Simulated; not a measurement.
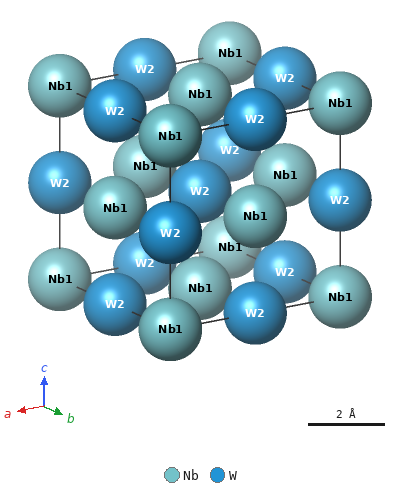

Fig. 1: The structure (spheres-only view of the cell 4 times as large as that of the calculation, set on its symmetry axes, seen at an oblique angle; atoms are numbered from 1 in the order of the input). An atom can appear more than once, as a periodic image.

# Two runs on NbW

System: NbW (Fm-3m, 2 atoms in the cell).
Method of the first run: Kohn-Sham DFT of a periodic cell, B3LYP, built-in PAW, no spin polarisation.

The structure was built on a prototype by a generator; it need not be a known phase. Text and figures count atoms from 1; the logs count them from 0 in places.

## Input, the first run
```yaml
crystal:
  lattice:
    - [0.0, 2.67934, 2.67934]
    - [2.67934, 0.0, 2.67934]
    - [2.67934, 2.67934, 0.0]
  atoms:
    - { symbol: Nb, position: [0.0, 0.0, 0.0] }
    - { symbol: W, position: [0.5, 0.5, 0.5] }
hamiltonian:
  xc: b3lyp
  pseudopotentials: { kind: paw }
kpoints:
  mp_grid: { grid: [5, 5, 5] }
scf:
  occupations: { method: fermi_dirac, width: 0.05 }
output:
  forces: true
  stress: true
  eigenvalues: true
```

Command:
```bash
dft run input.yaml --threads 2 --pin off --max-ram 5632MiB --backend cpu --events-out ev --progress --plain --runs-dir out
```

Hardware: 2 threads of Intel Xeon @ 2.90GHz (Ice Lake), 12 GiB of memory available, shared host.

## Output, shortened to warnings, some set-up lines, iterations and results (the first run)
```
Warning: output.stress: scf.convergence.dr2_threshold = 1e-7 eV (the SCF's general default) is looser than the 2e-10 eV advised for a printed stress (1e-10 eV for each atom of the cell: 2). What an SCF threshold leaves in a stress goes as its square root, and in the free energy as the threshold itself, and one threshold admits the most on a small cell: of the crystals measured, under no hybrid …
Warning: output.stress: scf.exx.energy_threshold = 1e-6 eV is looser than the 2e-8 eV advised for a stress under a hybrid functional (1e-8 eV for each atom of the cell: 2). Every SCF of the exchange loop can meet its threshold on dr2 while the loop round them stops early: no threshold on dr2 bounds what that leaves in the stress. Set scf.exx.energy_threshold to 2e-8 eV or tighter. The threshold …
Basis set: ecut = 420 eV, 749 PW (Γ), exchange–correlation on 54×54×54 points (8 copies of the dense FFT grid, shifted against one another)
Symmetry: 48 space group operations
k-points: 10 of 125
Initial density: superposition of atomic densities (neutral atoms: chi_scale 0, normalization atom), corrected by the library's trained network
[...]
SCF iter   1: F=—  HF=-14958.109699 eV  |F-HF|=—  |Δ(HF+E_count)|=         —  Δρ=7.16e-3  dr2=2.38e-2  ethr=1.77e-3  ⟨swp⟩=4.9  Hψ=671  notcnv=0
SCF iter   2: F=—  HF=-14958.105407 eV  |F-HF|=—  |Δ(HF+E_count)|=   4.29e-3  Δρ=2.86e-3  dr2=2.41e-3  ethr=8.82e-5  ⟨swp⟩=3.0  Hψ=404  notcnv=0
SCF iter   3: F=—  HF=-14958.105896 eV  |F-HF|=—  |Δ(HF+E_count)|=   4.89e-4  Δρ=7.85e-4  dr2=1.90e-4  ethr=6.64e-7  ⟨swp⟩=2.8  Hψ=697  notcnv=0
SCF iter   4: F=—  HF=-14958.105974 eV  |F-HF|=—  |Δ(HF+E_count)|=   7.76e-5  Δρ=1.01e-4  dr2=2.99e-6  ethr=6.64e-7  ⟨swp⟩=3.0  Hψ=371  notcnv=0
SCF iter   5: F=—  HF=-14958.105975 eV  |F-HF|=—  |Δ(HF+E_count)|=   1.12e-6  Δρ=3.31e-5  dr2=2.92e-7  ethr=1.11e-8  ⟨swp⟩=3.5  Hψ=368  notcnv=0
[... 21 lines ...]
SCF iter   7: F=—  HF=-14958.327203 eV  |F-HF|=—  |Δ(HF+E_count)|=   7.79e-7  Δρ=1.75e-5  dr2=7.66e-8  ethr=2.60e-12  ⟨swp⟩=5.4  Hψ=578  notcnv=0
SCF iter   8: F=—  HF=-14958.327203 eV  |F-HF|=—  |Δ(HF+E_count)|=   1.46e-7  Δρ=1.12e-5  dr2=5.79e-8  ethr=2.60e-12  ⟨swp⟩=4.6  Hψ=574  notcnv=0
SCF iter   9: F=—  HF=-14958.327203 eV  |F-HF|=—  |Δ(HF+E_count)|=   1.08e-7  Δρ=2.19e-5  dr2=3.79e-7  ethr=2.60e-12  ⟨swp⟩=5.0  Hψ=626  notcnv=0  recentre
SCF iter  10: F=-14958.327203 eV  HF=-14958.327203 eV  |F-HF|=1.09e-11  |Δ(HF+E_count)|=   8.50e-8  Δρ=9.77e-7  dr2=1.47e-10  ethr=2.60e-12  ⟨swp⟩=4.7  Hψ=591  notcnv=0
SCF 4 converged in 10 iterations: F = -14958.327203 eV  dr2 = 1.47e-10
  Residual-converged pass: ⟨swp⟩=2.0  Hψ=255  notcnv=0  max |occ|·‖R‖ = 2.2e-6 eV (tolerance 2.4e-6 eV)  dr2=1.47e-10  dr2_onsite=1.25e-11  max |Δocc| = 1.8e-14
hybrid outer 3: dexx = +5.856e-5 eV, tail = 3.29e-8 eV, Δε = 7.90e-3 eV (about 1.33e-4 eV left of the loop's levels)
hybrid SCF converged: 3 outer / 20 inner (+7 warm-up), last move |dexx| = 5.86e-5 eV, tail = 3.29e-8 eV
Stability not checked: this state was not tested for a lower state beside it, because the functional holds exact exchange (a hybrid, or Hartree-Fock), whose exchange loop this test does not read (fock_operator; see scf.lower_state_search)
Free energy (F): -14958.327203 eV
Frozen-core exchange: fock
Harris-Foulkes:  -14958.327203 eV  (|F-HF|=1.09e-11)
Internal energy: -14958.319215 eV  (E = F + TS)
E sigma→0 (E₀):  -14958.323209 eV
Entropy (-TS):   -0.007988 eV (-3.994 meV/atom)
Fermi energy:    17.602879 eV
--- Per-component energies (eV) ---
  E_band       = -272.575120
  E_kinetic    = 842.224195
  E_local      = -1570.820523  (includes V_loc(G=0)·N_el)
  E_nonlocal   = 125.480031
  E_hartree    = 528.443584
  E_xc         = -357.984492
  E_vxc        = -362.866508  (∫ρ·V_xc dr)
  E_exx        = -69.705111  (= α·E_x^exact, valence–valence)
  E_paw        = -11672.137091  (= ΣΔE_a)
  E_vpaw       = -224.069226  (= ΣTr[D̂ρ^β])
  E_aug_tail   = -0.000043  (compensation charges beyond the density's cutoff)
  E_ewald      = -2781.398128
  E_core_change = -2.421637  (= ΣΔE_core)
  E_smearing   = -0.007988  (= −TS)
  E_closure    = 0.000000  (closes the sum)
  Σ components = -14958.327203   (vs F -14958.327203, Δ=0.00e0)
--- Forces (eV/Å), atoms counted from 1 ---
  atom   1  Nb    -0.00000000    -0.00000000     0.00000000
  atom   2  W      0.00000000    -0.00000000     0.00000000
  max |Σ_I F_I| component: 4.09e-29 eV/Å
--- Stress (GPa, compression-positive) ---
        1.656812      -0.000000      -0.000000
       -0.000000       1.656812       0.000000
       -0.000000       0.000000       1.656812
  P = ⅓ Tr σ = 1.6568 GPa (16.568 kbar)
```

The second run used a changed input.

## The two runs side by side

| quantity | the first run | the second run |
| --- | --- | --- |
| outcome | converged | converged |
| free energy per atom (eV) | −7479.1636 | −7400.5360 |
| energy per atom, smearing taken to zero (eV) | −7479.1616 | −7400.5340 |
| gap on the mesh (eV) | 0.00 | 0.00 |
| pressure (GPa) | 1.66 | −9.23 |
| largest force (eV/Å) | 0.000 | 0.000 |
| SCF iterations | 27 | 29 |
| irreducible k-points | 10 | 10 |
| plane waves at Γ | 749 | 749 |

Which change of the input explains these differences?

The change (lines with − go, lines with + come):
```diff
-  xc: b3lyp
+  xc: { exchange: pbesol, correlation: pbesol, exx: { coeff: 0.25 } }
```

The total energies belong to different methods, so their difference says nothing on which is more stable or more accurate. The pressure goes from 1.66 to −9.23 GPa. The SCF takes 29 iterations against 27.

## Output, shortened to warnings, some set-up lines, iterations and results (the second run)
```
Warning: output.stress: scf.convergence.dr2_threshold = 1e-7 eV (the SCF's general default) is looser than the 2e-10 eV advised for a printed stress (1e-10 eV for each atom of the cell: 2). What an SCF threshold leaves in a stress goes as its square root, and in the free energy as the threshold itself, and one threshold admits the most on a small cell: of the crystals measured, under no hybrid …
Warning: output.stress: scf.exx.energy_threshold = 1e-6 eV is looser than the 2e-8 eV advised for a stress under a hybrid functional (1e-8 eV for each atom of the cell: 2). Every SCF of the exchange loop can meet its threshold on dr2 while the loop round them stops early: no threshold on dr2 bounds what that leaves in the stress. Set scf.exx.energy_threshold to 2e-8 eV or tighter. The threshold …
Basis set: ecut = 420 eV, 749 PW (Γ), exchange–correlation on 54×54×54 points (8 copies of the dense FFT grid, shifted against one another)
Symmetry: 48 space group operations
k-points: 10 of 125
Initial density: superposition of atomic densities (neutral atoms: chi_scale 0, normalization atom), corrected by the library's trained network
[...]
SCF iter   1: F=—  HF=-14749.581789 eV  |F-HF|=—  |Δ(HF+E_count)|=         —  Δρ=8.39e-3  dr2=3.47e-2  ethr=1.77e-3  ⟨swp⟩=4.9  Hψ=671  notcnv=0
SCF iter   2: F=—  HF=-14749.571731 eV  |F-HF|=—  |Δ(HF+E_count)|=   1.01e-2  Δρ=2.16e-3  dr2=1.89e-3  ethr=7.37e-6  ⟨swp⟩=2.1  Hψ=740  notcnv=0
SCF iter   3: F=—  HF=-14749.571573 eV  |F-HF|=—  |Δ(HF+E_count)|=   1.59e-4  Δρ=5.97e-4  dr2=7.12e-5  ethr=7.02e-6  ⟨swp⟩=3.1  Hψ=335  notcnv=0
SCF iter   4: F=—  HF=-14749.571597 eV  |F-HF|=—  |Δ(HF+E_count)|=   2.39e-5  Δρ=9.60e-5  dr2=1.41e-6  ethr=2.64e-7  ⟨swp⟩=3.7  Hψ=359  notcnv=0
SCF iter   5: F=—  HF=-14749.571597 eV  |F-HF|=—  |Δ(HF+E_count)|=   9.20e-7  Δρ=1.72e-5  dr2=1.75e-7  ethr=5.23e-9  ⟨swp⟩=3.9  Hψ=407  notcnv=0
[... 24 lines ...]
SCF iter  10: F=-14801.071999 eV  HF=-14801.071999 eV  |F-HF|=6.13e-10  |Δ(HF+E_count)|=   3.05e-7  Δρ=2.44e-6  dr2=1.65e-9  ethr=7.32e-12  ⟨swp⟩=4.8  Hψ=650  notcnv=0  …
SCF 4 converged in 10 iterations: F = -14801.071999 eV  dr2 = 1.65e-9
SCF iter   1: F=—  HF=-14801.071997 eV  |F-HF|=—  |Δ(HF+E_count)|=         —  Δρ=4.42e-6  dr2=7.46e-9  ethr=2.91e-9  ⟨swp⟩=4.5  Hψ=467  notcnv=0
SCF iter   2: F=-14801.071997 eV  HF=-14801.071997 eV  |F-HF|=1.10e-9  |Δ(HF+E_count)|=   1.04e-8  Δρ=3.45e-6  dr2=2.87e-9  ethr=1.60e-11  ⟨swp⟩=3.9  Hψ=448  notcnv=0  defer=1
SCF 5 converged in 2 iterations: F = -14801.071997 eV  dr2 = 2.87e-9
  Residual-converged pass: ⟨swp⟩=2.3  Hψ=317  notcnv=0  max |occ|·‖R‖ = 2.1e-6 eV (tolerance 2.4e-6 eV)  dr2=2.88e-9  dr2_onsite=1.19e-10  max |Δocc| = 4.3e-16
hybrid outer 4: dexx = +1.522e-8 eV, tail = 6.05e-9 eV, Δε = 9.74e-5 eV (about 2.78e-5 eV left of the loop's levels), ΔF = 1.46e-29 eV/Å (tail 4.16e-30)
hybrid SCF converged: 4 outer / 22 inner (+7 warm-up), last move |dexx| = 1.52e-8 eV, tail = 6.05e-9 eV
Stability not checked: this state was not tested for a lower state beside it, because the functional holds exact exchange (a hybrid, or Hartree-Fock), whose exchange loop this test does not read (fock_operator; see scf.lower_state_search)
Free energy (F): -14801.071997 eV
Frozen-core exchange: fock
Harris-Foulkes:  -14801.071997 eV  (|F-HF|=1.10e-9)
Internal energy: -14801.064007 eV  (E = F + TS)
E sigma→0 (E₀):  -14801.068002 eV
Entropy (-TS):   -0.007990 eV (-3.995 meV/atom)
Fermi energy:    17.275374 eV
--- Per-component energies (eV) ---
  E_band       = -295.997937
  E_kinetic    = 839.362748
  E_local      = -1565.584989  (includes V_loc(G=0)·N_el)
  E_nonlocal   = 128.179109
  E_hartree    = 522.646048
  E_xc         = -337.378321
  E_vxc        = -345.546309  (∫ρ·V_xc dr)
  E_exx        = -86.996446  (= α·E_x^exact, valence–valence)
  E_paw        = -11516.859850  (= ΣΔE_a)
  E_vpaw       = -223.707838  (= ΣTr[D̂ρ^β])
  E_aug_tail   = -0.000052  (compensation charges beyond the density's cutoff)
  E_ewald      = -2781.398128
  E_core_change = -3.034125  (= ΣΔE_core)
  E_smearing   = -0.007990  (= −TS)
  E_closure    = -0.000000  (closes the sum)
  Σ components = -14801.071997   (vs F -14801.071997, Δ=1.82e-12)
--- Forces (eV/Å), atoms counted from 1 ---
  atom   1  Nb     0.00000000    -0.00000000    -0.00000000
  atom   2  W      0.00000000    -0.00000000    -0.00000000
  max |Σ_I F_I| component: 5.84e-29 eV/Å
--- Stress (GPa, compression-positive) ---
       -9.231040      -0.000000      -0.000000
       -0.000000      -9.231040      -0.000000
        0.000000       0.000000      -9.231040
  P = ⅓ Tr σ = -9.2310 GPa (-92.310 kbar)
```

For both runs: Warnings: the exchange loop's threshold is looser than advised for the stress; the SCF threshold is looser than advised for the printed stress. Spin–orbit coupling is left out, which matters for W. For the first run: Points of doubt noted for this run: forces on files of another functional. For the second run: The cell is under a tension of 9.2 GPa at this level, so it is not at its volume of zero pressure.

Time and hardware: of two timed runs behind this (inputs of 2 atoms), the shorter took 13 s of wall time and the longer 19 s, on 2 threads of Arm Neoverse V2 or Intel Xeon Platinum 8375C (Ice Lake). For example: B3LYP single point, 19 s. The machines were shared with other jobs. The program was a development build.
